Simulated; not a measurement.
System: ZrTiO₄.

Method: relaxed lattice of one prototype by several density functionals, zero stress, symmetry kept, spin-unpolarised plane waves.

prototype anatase host; atoms in cell 6; periodic directions 3.

What does the calculation give for the volume per atom by functional? The cases: PBE; r2SCAN; PBEsol.

PBEsol gives 12.741 Å³, r2SCAN 12.862 Å³ and PBE 13.104 Å³.

```tsv
functional	volume per atom (Å³)	lattice constant a (Å)	lattice constant c (Å)
PBE	13.104	3.917	10.249
r2SCAN	12.862	3.895	10.171
PBEsol	12.741	3.884	10.136
```

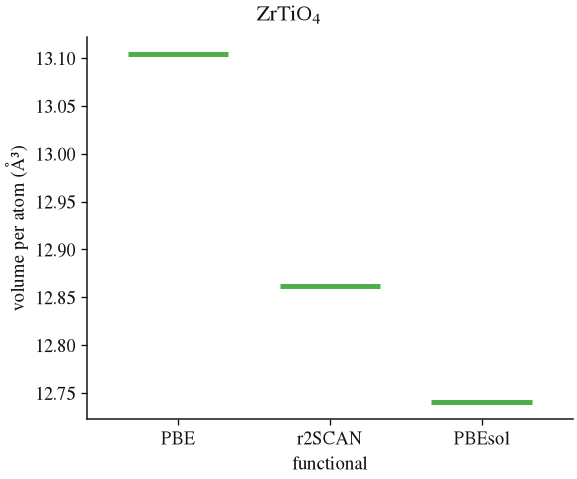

Time and hardware: 3 timed runs behind this (inputs of 6 atoms) took 30 to 45 s of wall time each, on 2 threads of AMD EPYC 7R13 (Zen 3). The machines were shared with other jobs. The program was a development build.
